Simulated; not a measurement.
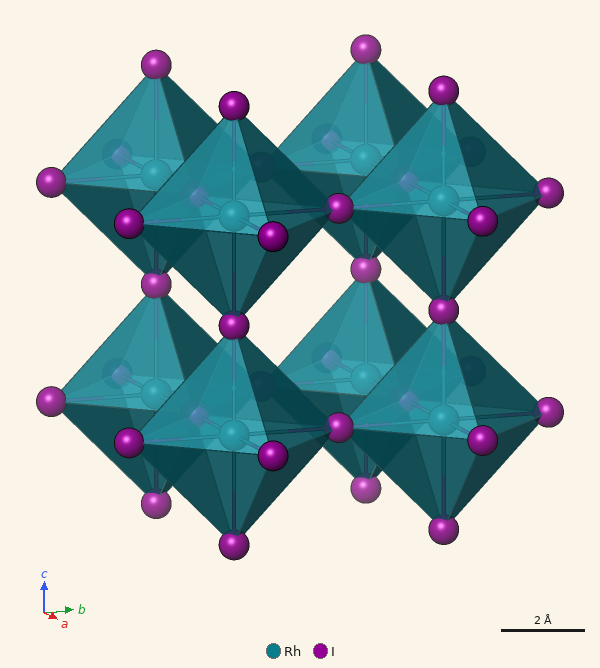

The starting point is crystalline RhI3 (built on the ReO3 type). A polyhedral model of the cell of the calculation, seen slightly off an axis.

Method: DFT PBE, scalar-relativistic, plane waves, PAW. (plane-wave cutoff 420 eV; k-point mesh 6 × 6 × 6; occupations gaussian; smearing width 0.05 eV; no spin polarisation)

Now this is done to it. The cell is strained by −1.0 % along b and none across it (volume −1.0 %), the atoms keeping their fractional coordinates. No relaxation follows.

The input:
```yaml
crystal:
  lattice:
    - [5.4525535693, 0.0, 0.0]
    - [0.0, 5.3980280336, 0.0]
    - [0.0, 0.0, 5.4525535693]
  atoms:
    - { symbol: Rh, position: [0.0, 0.0, 0.0] }
    - { symbol: I, position: [0.5, 0.0, 0.0] }
    - { symbol: I, position: [0.0, 0.0, 0.5] }
    - { symbol: I, position: [0.0, 0.5, 0.0] }
basis:
  ecutwfc: 420
  ecutrho_ratio: 4
kpoints:
  mp_grid: { grid: [6, 6, 6] }
hamiltonian:
  xc: pbe
scf:
  occupations: { method: gaussian, width: 0.05 }
output:
  forces: true
  stress: true
  eigenvalues: true
```

Run as
```bash
dft run input.yaml --threads 2 --pin off --max-ram 2662MiB --backend cpu --events-out ev --progress --plain --runs-dir out
```

### Predict the response.

The energy changes by less than 1 meV per atom. The pressure goes from 0.0 to 0.4 GPa. All forces vanish by symmetry. Near-neighbour distances before and after: I–Rh 2.726 → 2.699 to 2.726 Å. The space group (tolerance 0.01 Å) goes from Pm-3m (No. 221) to P4/mmm (No. 123).

Of two timed runs behind this (PBE single point; inputs of 4 atoms), the shorter took 3.3 s of wall time and the longer 6.6 s, on 2 threads of Arm Neoverse V2. The hosts were shared with other jobs. The program was a development build.
